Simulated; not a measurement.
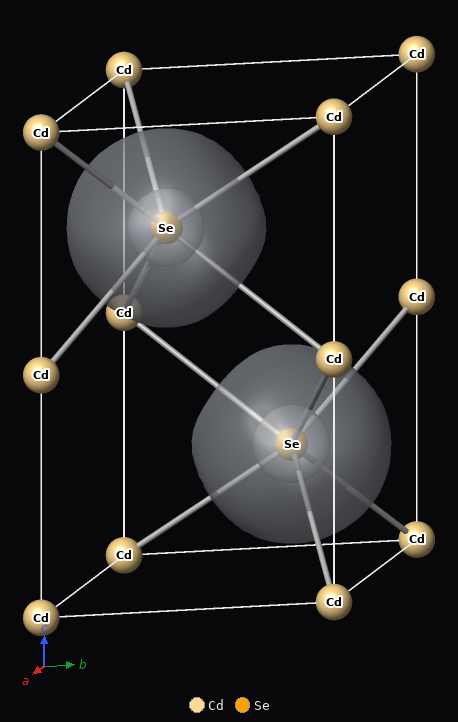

The picture shows: CdSe. Isosurface of the electron localisation function at 0.6 (grey), seen slightly off an axis. Only the valence region is drawn (cores and ρ < 0.01 e/Å³ removed). Sticks mark near contacts.

Space group P6₃/mmc; started from the NiAs prototype, which need not be the ambient phase.

Theory: DFT, PBEsol, plane waves, PAW.

In a PAW calculation such maps are meaningful between the atoms, not at the nuclei.

Input

```
crystal:
  lattice:
    - [4.0631288193, 0.0, 0.0]
    - [-2.0315644096, 3.5187727764, 0.0]
    - [0.0, 0.0, 6.6971272436]
  atoms:
    - { symbol: Cd, position: [0.0, 0.0, 0.0] }
    - { symbol: Cd, position: [0.0, 0.0, 0.5] }
    - { symbol: Se, position: [0.3333333333, 0.6666666667, 0.25] }
    - { symbol: Se, position: [0.6666666667, 0.3333333333, 0.75] }
kpoints:
  mp_grid: { grid: [6, 6, 4] }
hamiltonian:
  xc: pbesol
scf:
  occupations: { method: fermi_dirac, width: 0.02 }
relax:
  f_tol: 0.005
  cell: {}
output:
  write_density: true
  write_potential: true
  elf: true
  volumetric_format: npy
```

Launched as:

```sh
dft run input.yaml --threads 2 --pin off --max-ram 2211MiB --backend cpu --events-out ev --progress --plain --runs-dir out
```

Below, planes, directions and counts refer to the conventional cell (a = 3.99 Å, b = 3.99 Å, c = 6.57 Å, α = 90.00°, β = 90.00°, γ = 120.00°).

The fields are those of the relaxed geometry.

Where are the electrons localised?

Answer. The ELF exceeds this value in two regions wrapped around Se (the valence shell of each), counted in one cell of 4 atoms. Any copies at cell faces, edges or corners count once.

Values along some short contacts:
Cd–Se (2.83 Å): the ELF is about 0.30 at the midpoint and 0.15 at its lowest between the atoms.

The PBEsol relaxation behind this (4 atoms in its input) took 15 s of wall time on 2 threads of Intel Xeon Platinum 8259CL (Skylake/Cascade Lake). The host was shared with other jobs. The program was a development build.
